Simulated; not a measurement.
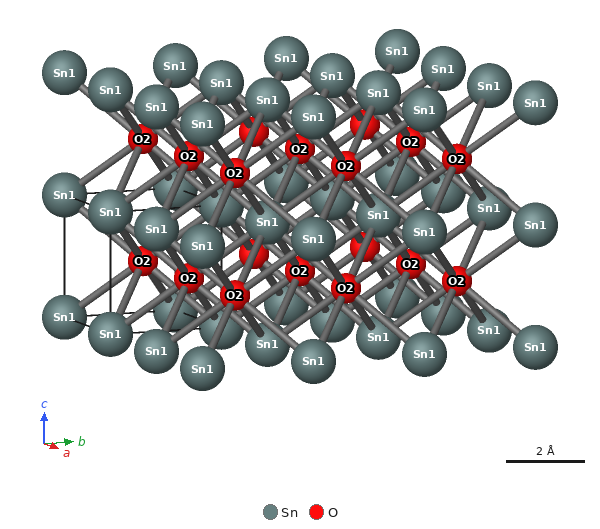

**Figure 1.** The structure (ball-and-stick view of the cell of the calculation, repeated 3 × 3 × 2, seen slightly off an axis; atoms are numbered from 1 in the order of the input). Near neighbours in the crystal (not all of them lie inside the picture): Sn has 8 O at 2.71 Å; O has 8 Sn at 2.71 Å.

## Two runs on SnO

System: SnO (P4/mmm, 2 atoms in the cell).
Method of the first run: DFT, r2SCAN, plane waves, PAW, no spin polarisation.

The structure was built on a prototype by a generator. The geometry comes from this level: r2SCAN (a point of a series of strains). Text and figures count atoms from 1; the logs count them from 0 in places.

### Input file, the first run
```yaml
crystal:
  lattice:
    - [3.103406783, 0.0, 0.0]
    - [0.0, 3.103406783, 0.0]
    - [0.0, 0.0, 3.1965089865]
  atoms:
    - { symbol: Sn, position: [0.0, 0.0, 0.0] }
    - { symbol: O, position: [0.5, 0.5, 0.5] }
kpoints:
  mp_grid: { grid: [8, 8, 8] }
  band_path:
    path:
      - [0.0, 0.0, 0.0]
      - [0.0, 0.5, 0.0]
      - [0.5, 0.5, 0.0]
      - [0.5, 0.5, 0.5]
      - [0.0, 0.125, -0.5]
    npoints: 1
hamiltonian:
  xc: r2scan
scf:
  occupations: { method: fermi_dirac, width: 0.02 }
  n_extra_bands: 4
output:
  forces: true
  stress: true
  eigenvalues: true
```

Hardware: 4 threads of an Arm (aarch64) CPU, shared host.

### Output, shortened to warnings, some set-up lines, iterations and results (the first run)
```
Basis set: ecut = 500 eV, 759 PW (Γ), exchange–correlation on 96×96×96 points (64 copies of the dense FFT grid, shifted against one another)
Symmetry: 16 space group operations
k-points: 75 of 512
Initial density: superposition of atomic densities (neutral atoms: chi_scale 0, normalization atom), corrected by the library's trained network
[...]
SCF iter   1: F=—  HF=-6605.407988 eV  |F-HF|=—  |Δ(HF+E_count)|=         —  Δρ=1.61e-2  dr2=1.14e-1  dr2_τ=3.90e-2  ethr=1.77e-3  ⟨swp⟩=5.9  Hψ=5598  notcnv=0
SCF iter   2: F=—  HF=-6605.443369 eV  |F-HF|=—  |Δ(HF+E_count)|=   3.54e-2  Δρ=2.05e-2  dr2=1.07e-1  dr2_τ=1.67e-2  ethr=5.72e-4  ⟨swp⟩=2.1  Hψ=2338  notcnv=0
SCF iter   3: F=—  HF=-6605.421997 eV  |F-HF|=—  |Δ(HF+E_count)|=   2.14e-2  Δρ=3.22e-3  dr2=2.98e-3  dr2_τ=1.23e-4  ethr=5.37e-4  ⟨swp⟩=2.0  Hψ=1530  notcnv=0
SCF iter   4: F=—  HF=-6605.421856 eV  |F-HF|=—  |Δ(HF+E_count)|=   1.41e-4  Δρ=1.44e-3  dr2=6.36e-4  dr2_τ=5.07e-5  ethr=1.49e-5  ⟨swp⟩=2.3  Hψ=2062  notcnv=0
SCF iter   5: F=—  HF=-6605.421743 eV  |F-HF|=—  |Δ(HF+E_count)|=   1.12e-4  Δρ=3.18e-4  dr2=3.07e-5  dr2_τ=7.23e-7  ethr=3.18e-6  ⟨swp⟩=1.4  Hψ=1147  notcnv=0
SCF iter   6: F=—  HF=-6605.421736 eV  |F-HF|=—  |Δ(HF+E_count)|=   7.11e-6  Δρ=3.09e-5  dr2=2.57e-7  dr2_τ=5.27e-8  ethr=1.53e-7  ⟨swp⟩=2.0  Hψ=1235  notcnv=0
SCF iter   7: F=-6605.421736 eV  HF=-6605.421736 eV  |F-HF|=3.38e-8  |Δ(HF+E_count)|=   1.70e-7  Δρ=1.30e-5  dr2=5.71e-8  dr2_τ=2.06e-9  ethr=5.00e-10  ⟨swp⟩=5.6  Hψ=4519  …
SCF 1 converged in 7 iterations: F = -6605.421736 eV  dr2 = 5.71e-8
NSCF: frozen V_eff on 5 k-points
SCF converged after 7 iterations
Free energy (F): -6605.421736 eV
Harris-Foulkes:  -6605.421736 eV  (|F-HF|=3.38e-8)
Internal energy: -6605.421296 eV  (E = F + TS)
E sigma→0 (E₀):  -6605.421516 eV
Entropy (-TS):   -0.000440 eV (-0.220 meV/atom)
Fermi energy:    11.217170 eV
--- Per-component energies (eV) ---
  E_band       = -67.608876
  E_kinetic    = 358.371009
  E_local      = -937.893456  (includes V_loc(G=0)·N_el)
  E_nonlocal   = 13.768429
  E_hartree    = 543.468139
  E_xc         = -449.383839
  E_vxc        = -211.099168  (∫ρ·V_xc dr)
  E_paw        = -4312.947040  (= ΣΔE_a)
  E_vpaw       = -390.997580  (= ΣTr[D̂ρ^β])
  E_aug_tail   = 0.000996  (compensation charges beyond the density's cutoff)
  E_vtau       = 13.306795  (kinetic-family band-sum trace: ∫τ·v_τ [+ j·A + Jᵃ·Aᵃ] dr)
  E_ewald      = -1821.508914
  E_core_change = 0.703379  (= ΣΔE_core)
  E_smearing   = -0.000440  (= −TS)
  E_closure    = 0.000000  (closes the sum)
  Σ components = -6605.421736   (vs F -6605.421736, Δ=0.00e0)
--- Forces (eV/Å), atoms counted from 1 ---
  atom   1  Sn    -0.00000000     0.00000000     0.00000000
  atom   2  O      0.00000000    -0.00000000    -0.00000000
  max |Σ_I F_I| component: 2.36e-29 eV/Å
--- Stress (GPa, compression-positive) ---
       -1.870772       0.000000       0.000000
        0.000000      -1.870772      -0.000000
        0.000000      -0.000000      -5.515379
  P = ⅓ Tr σ = -3.0856 GPa (-30.856 kbar)
```

The second run used a changed input.

### The two runs side by side

| quantity | the first run | the second run |
| --- | --- | --- |
| outcome | converged | converged |
| free energy per atom (eV) | −3302.7109 | −3295.0738 |
| gap on the mesh (eV) | 0.00 | 0.00 |
| pressure (GPa) | −3.09 | −0.15 |
| largest force (eV/Å) | 0.000 | 0.000 |
| SCF iterations | 7 | 6 |
| irreducible k-points | 75 | 75 |
| plane waves at Γ | 759 | 603 |
| wall time (shared host) | 1.8 s | 0.86 s |

Which change of the input explains these differences?

The change (lines with − go, lines with + come):
```diff
-  xc: r2scan
+  xc: pbe
```

The total energies belong to different methods, so their difference says nothing on which is more stable or more accurate. The pressure goes from −3.09 to −0.15 GPa. The functional changes from r2SCAN to PBE. The SCF takes 6 iterations against 7. The default cutoff goes from 500 to 420 eV with the change. The plane waves at Γ go from 759 to 603.

### Output, shortened to warnings, some set-up lines, iterations and results (the second run)
```
Basis set: ecut = 420 eV, 603 PW (Γ), exchange–correlation on 48×48×48 points (8 copies of the dense FFT grid, shifted against one another)
Symmetry: 16 space group operations
k-points: 75 of 512
Initial density: superposition of atomic densities (neutral atoms: chi_scale 0, normalization atom), corrected by the library's trained network
[...]
SCF iter   1: F=—  HF=-6590.151382 eV  |F-HF|=—  |Δ(HF+E_count)|=         —  Δρ=6.13e-3  dr2=1.43e-2  ethr=1.77e-3  ⟨swp⟩=6.1  Hψ=5539  notcnv=0
SCF iter   2: F=—  HF=-6590.148861 eV  |F-HF|=—  |Δ(HF+E_count)|=   2.52e-3  Δρ=4.10e-3  dr2=7.04e-3  ethr=7.15e-5  ⟨swp⟩=2.0  Hψ=1983  notcnv=0
SCF iter   3: F=—  HF=-6590.147655 eV  |F-HF|=—  |Δ(HF+E_count)|=   1.21e-3  Δρ=1.31e-3  dr2=5.78e-4  ethr=3.52e-5  ⟨swp⟩=2.2  Hψ=1418  notcnv=0
SCF iter   4: F=—  HF=-6590.147507 eV  |F-HF|=—  |Δ(HF+E_count)|=   1.48e-4  Δρ=3.55e-4  dr2=3.45e-5  ethr=2.89e-6  ⟨swp⟩=2.2  Hψ=1797  notcnv=0
SCF iter   5: F=—  HF=-6590.147512 eV  |F-HF|=—  |Δ(HF+E_count)|=   5.39e-6  Δρ=1.20e-4  dr2=4.33e-6  ethr=1.73e-7  ⟨swp⟩=2.3  Hψ=1692  notcnv=0
SCF iter   6: F=-6590.147510 eV  HF=-6590.147510 eV  |F-HF|=9.11e-8  |Δ(HF+E_count)|=   1.74e-6  Δρ=1.79e-5  dr2=9.99e-8  ethr=5.00e-10  ⟨swp⟩=4.1  Hψ=4324  notcnv=0
SCF 1 converged in 6 iterations: F = -6590.147510 eV  dr2 = 9.99e-8
NSCF: frozen V_eff on 5 k-points
SCF converged after 6 iterations
Free energy (F): -6590.147510 eV
Harris-Foulkes:  -6590.147510 eV  (|F-HF|=9.11e-8)
Internal energy: -6590.146719 eV  (E = F + TS)
E sigma→0 (E₀):  -6590.147115 eV
Entropy (-TS):   -0.000791 eV (-0.395 meV/atom)
Fermi energy:    11.268079 eV
--- Per-component energies (eV) ---
  E_band       = -54.009531
  E_kinetic    = 357.547673
  E_local      = -936.634551  (includes V_loc(G=0)·N_el)
  E_nonlocal   = 15.001405
  E_hartree    = 541.989618
  E_xc         = -457.351974
  E_vxc        = -190.996963  (∫ρ·V_xc dr)
  E_paw        = -4289.192301  (= ΣΔE_a)
  E_vpaw       = -382.915635  (= ΣTr[D̂ρ^β])
  E_aug_tail   = 0.002324  (compensation charges beyond the density's cutoff)
  E_ewald      = -1821.508914
  E_smearing   = -0.000791  (= −TS)
  E_closure    = -0.000000  (closes the sum)
  Σ components = -6590.147510   (vs F -6590.147510, Δ=0.00e0)
--- Forces (eV/Å), atoms counted from 1 ---
  atom   1  Sn    -0.00000000     0.00000000     0.00000000
  atom   2  O      0.00000000    -0.00000000    -0.00000000
  max |Σ_I F_I| component: 1.91e-29 eV/Å
--- Stress (GPa, compression-positive) ---
        1.029371       0.000000       0.000000
        0.000000       1.029371      -0.000000
        0.000000      -0.000000      -2.516336
  P = ⅓ Tr σ = -0.1525 GPa (-1.525 kbar)
```
